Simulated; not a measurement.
GaP

```xyz
8
Lattice="7.5095 0.0000 0.0000 0.0000 3.9444 0.0000 0.0000 0.0000 6.6063" Properties=species:S:1:pos:R:3 pbc="T T T"
Ga    1.1937    0.9861    3.9359
Ga    2.5610    2.9583    0.6328
Ga    4.9484    0.9861    5.9736
Ga    6.3158    2.9583    2.6704
P     6.2612    0.9861    4.0246
P     5.0030    2.9583    0.7215
P     2.5064    0.9861    5.8848
P     1.2483    2.9583    2.5817
```

Space group Pnma; a structure generated by program, which may or may not match a known phase.

Theory: DFT PBE, scalar-relativistic, plane waves, PAW.

In a PAW calculation such maps are meaningful between the atoms, not at the nuclei.

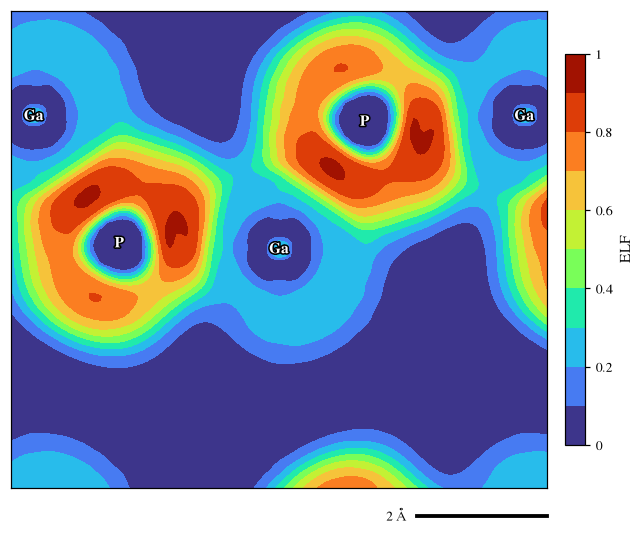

Figure 1. ELF on the (010) plane of the conventional cell.

> Interpret the plot.

The section cuts through Ga and P sites. Ga–P (2.35 Å): the ELF peaks at about 0.90 in the valence shell of P, 0.9 Å from its nucleus, and is about 0.75 at the midpoint. Ga–P (2.44 Å): the ELF peaks at about 0.90 in the valence shell of P, 0.8 Å from its nucleus, and is about 0.75 at the midpoint.

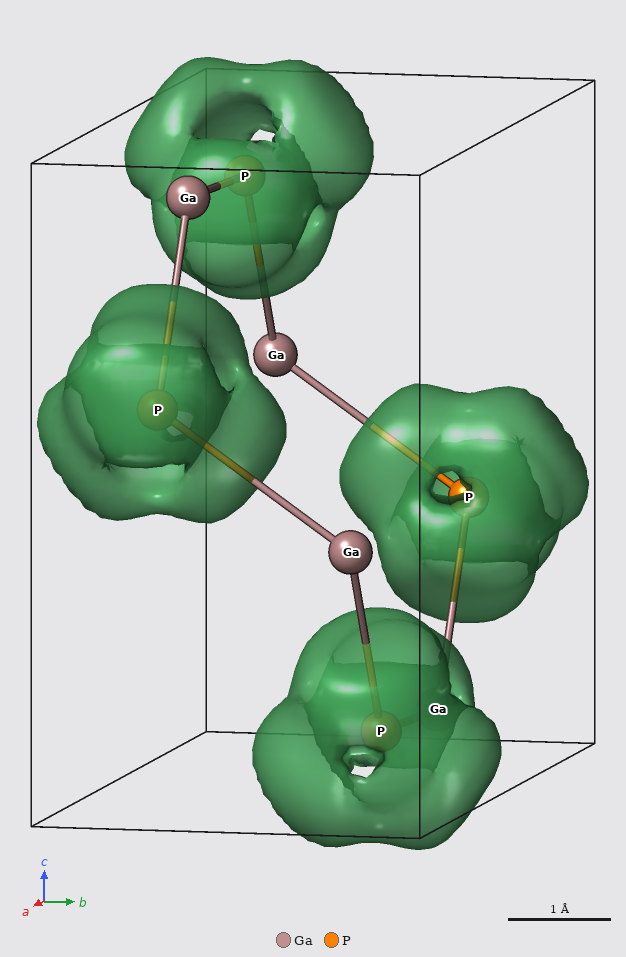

Figure 2. Isosurface of the ELF at 0.75 (green), seen slightly off an axis. Core shells and regions of very low density are left out. Sticks mark near contacts.

> What do the ELF domains correspond to?

The ELF exceeds this value in four regions on P in which the atom's valence shell and bonds are merged, counted in one cell of 8 atoms. Regions shared between cells count once. Profiles from the grid: Ga–P (2.39 Å): the ELF peaks at about 0.90 in the valence shell of P, 0.9 Å from its nucleus, and is about 0.75 at the midpoint.

> Metal or insulator at this level of theory?

It is gapped, with a Kohn–Sham gap of 1.0 eV at the computed k-points (the band edges may lie off the mesh, which would make the gap smaller).

> What Bader charges does the calculation give?

Electrons move from Ga towards P. Bader charges: Ga +0.85 and P −0.85 e.

Run time: the PBE single point behind this (8 atoms in its input) took 3.6 min of wall time on one thread of Arm Neoverse V2, with a peak memory of 1.1 GiB. Launch command: `dft run input.yaml --threads 1 --pin off --max-ram 2560MiB --backend cpu --events-out ev --progress --plain --runs-dir out`. The host was shared, so the time is rough. The program was a development build.
